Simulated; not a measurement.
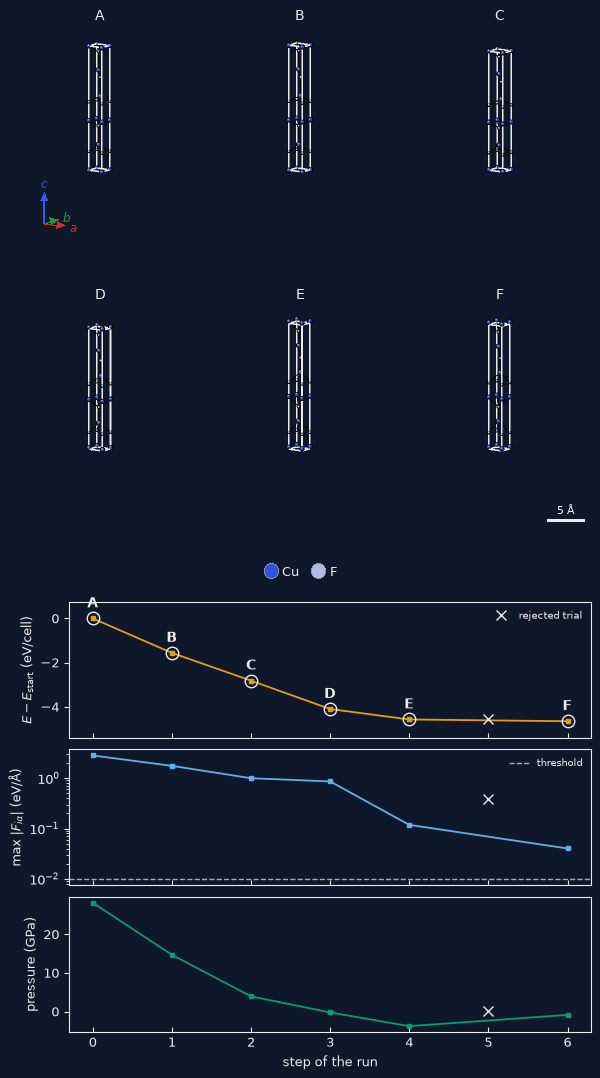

Frames of a relaxation of solid CuF (a generated structure, set up in P3m1), marked on the history of the run. Style: ball-and-stick. Shown: the cell of the calculation, slightly off an axis.

Case: stacking ABACB.

Method: DFT PBE, scalar-relativistic, plane waves, PAW. (plane-wave cutoff 420 eV; k-point mesh 18 × 18 × 3; occupations gaussian; smearing width 0.1 eV; no spin polarisation; cell and atoms relaxed; force threshold 0.01 eV/Å; at most 45 steps)

### What happens along the run?

The run was cut off at its time limit before the relaxation converged, so the last structure is only a point on the way. After 5 accepted moves (6 points after the start) the energy has fallen by 4.652 eV per cell of the calculation. Largest force component: 2.8 eV/Å at the start, 0.04 eV/Å at the end. Pressure: 28.18 GPa at the start and −0.86 GPa at the end. The line search rejected the trial step at point 5 of the run, counted from 0. The largest moves relative to the cell, 0.31 Å, are those of Cu and F atoms. Largest moves by element: Cu 0.31 Å, F 0.31 Å. The drawn cell changes as follows: a = b 2.864 → 2.871 Å (+0.2 %), c 17.024 → 17.076 Å (+0.3 %); the volume changes by +0.8 %. Near-neighbour distances that change, for instance: Cu–F 2.554 → 1.936 Å, Cu–F 1.860 → 2.222 Å. Bond angles that change, for instance: F–Cu–F 100.7° → 80.5°, Cu–F–Cu 100.7° → 80.5°. The space group stays P3m1 (No. 156). The run took 7.8 min on 2 threads of Intel(R) Xeon(R) Platinum 8259CL CPU @ 2.50GHz (Skylake/Cascade Lake) (shared host), peak memory 1.1 GiB. From step 0 to 1: volume +7.3 %, energy −1.559 eV per cell of the calculation. From step 1 to 2: Cu and F atoms move most (0.05 Å), volume +3.4 %, energy −1.255 eV per cell of the calculation. From step 2 to 3: Cu and F atoms move most (0.15 Å), volume −4.6 %, energy −1.284 eV per cell of the calculation. From step 3 to 4: Cu and F atoms move most (0.11 Å), volume −1.2 %, energy −0.473 eV per cell of the calculation. From step 4 to 6: volume −3.6 %, energy −80.4 meV per cell of the calculation.

```json
{"step": "0", "E − E(0), meV/atom": "0.00", "largest force component, eV/Å": "2.8305", "pressure, GPa": "28.18", "volume, Å³/atom": "12.095", "note": ""}
{"step": "1", "E − E(0), meV/atom": "-155.95", "largest force component, eV/Å": "1.7596", "pressure, GPa": "14.71", "volume, Å³/atom": "12.984", "note": ""}
{"step": "2", "E − E(0), meV/atom": "-281.43", "largest force component, eV/Å": "0.9992", "pressure, GPa": "3.93", "volume, Å³/atom": "13.422", "note": ""}
{"step": "3", "E − E(0), meV/atom": "-409.83", "largest force component, eV/Å": "0.8619", "pressure, GPa": "-0.23", "volume, Å³/atom": "12.805", "note": ""}
{"step": "4", "E − E(0), meV/atom": "-457.12", "largest force component, eV/Å": "0.1183", "pressure, GPa": "-3.79", "volume, Å³/atom": "12.649", "note": ""}
{"step": "5", "E − E(0), meV/atom": "-456.81", "largest force component, eV/Å": "0.3948", "pressure, GPa": "0.06", "volume, Å³/atom": "12.443", "note": "rejected"}
{"step": "6", "E − E(0), meV/atom": "-465.16", "largest force component, eV/Å": "0.0401", "pressure, GPa": "-0.86", "volume, Å³/atom": "12.192", "note": ""}
```
